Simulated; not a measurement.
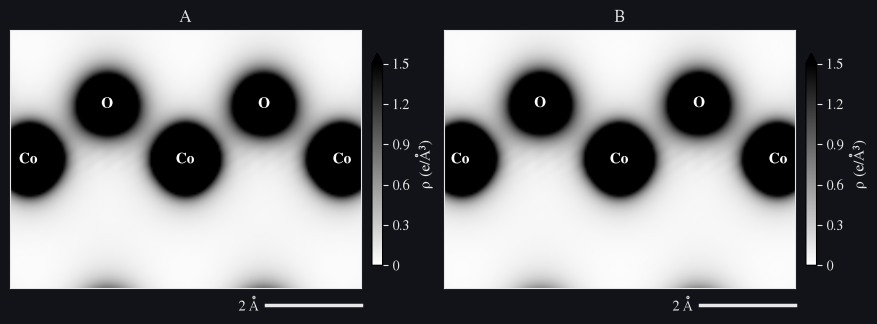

CoO. The valence charge density (pseudo) of two cells that differ in size, on the (101̄) plane of each (indices in the axes of the calculation cell), at one length scale and on one colour scale: B has 13.0 Å³ an atom and A 12.5.

These are results of DFT PBE+U, scalar-relativistic, plane waves, PAW, not measurements.

The density is the valence pseudo-density of a PAW calculation; it isn't the true density close to the nuclei.

The larger cell:

```cif
data_structure
_symmetry_space_group_name_H-M 'P 1'
_symmetry_Int_Tables_number 1
_cell_length_a 3.3231
_cell_length_b 3.3231
_cell_length_c 3.3231
_cell_angle_alpha 60.000
_cell_angle_beta 60.000
_cell_angle_gamma 60.000
_cell_volume 25.95
loop_
_atom_site_label
_atom_site_type_symbol
_atom_site_fract_x
_atom_site_fract_y
_atom_site_fract_z
_atom_site_occupancy
Co1 Co 0.00000 0.00000 0.00000 1
O1 O 0.25000 0.25000 0.25000 1
```

The smaller cell: a = 3.280 Å, b = 3.280 Å, c = 3.280 Å, α = 60.00°, β = 60.00°, γ = 60.00°.

**What changes from the larger cell to the smaller?**

From the larger cell to the smaller, the shortest Co–O contact goes from 2.03 to 2.01 Å, and the density at its midpoint from 0.55 to 0.59 e/Å³; the pressure goes from −24 to −22 GPa.

Two timed runs behind this (PBE+U single point; inputs of 2 atoms) took 8.3 s of wall time each, on one thread of Intel Xeon at 2.7 GHz. Launch command: `dft run input.yaml --threads 1 --pin off --max-ram 2560MiB --backend cpu --events-out ev --progress --plain --runs-dir out`. The hosts were shared with other jobs. The program was a development build.
